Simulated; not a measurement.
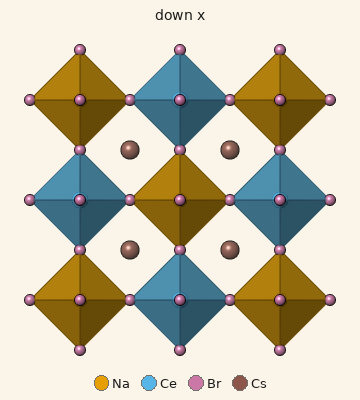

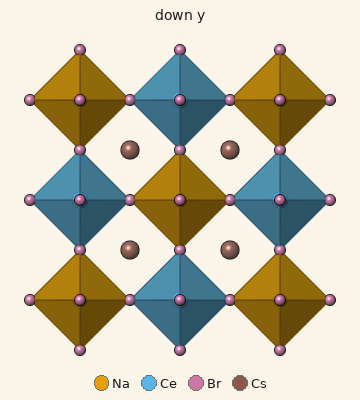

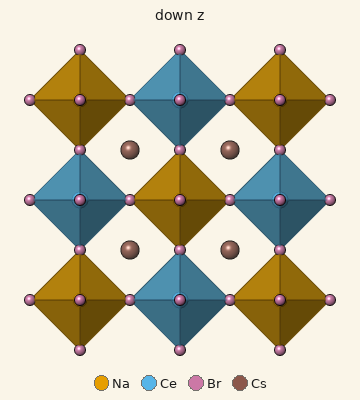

Blocks of 3 × 3 × 3 octahedra, seen down the three pseudocubic axes x, y and z (centre-to-centre directions).

System Cs2NaCeBr6; source of the atomic positions: the geometry relaxed with DFT, PAW plane waves, r2scan; the starting structure was generated, so it need not be a known form of this composition.

### Which atoms centre the octahedra, which link them, and which fill the cavities?

Na and Ce at the centres, Br at the shared corners, Cs in the cavities: a perovskite-type framework of corner-sharing octahedra.

### How are the octahedra tilted about each axis, and what is the Glazer symbol?

The octahedra are not tilted (under 0.5° about every axis): a0a0a0.

### What are the Na–Br–Ce angles?

Na–Br–Ce angles along x: 180.0°; along y: 180.0°; along z: 180.0°.

### How are Na and Ce ordered over the octahedra?

Na and Ce are ordered in the rock-salt pattern: every octahedron is linked to six of the other kind.

Run time: the run behind this (10 atoms in its input) took 94 s on 2 threads of AMD EPYC 7B13 (Zen 3). Launch command: `dft run input.yaml --threads 2 --pin off --max-ram 3584MiB --backend cpu --events-out ev --progress --plain --runs-dir out`. The host was shared with other jobs. The program was a development build.
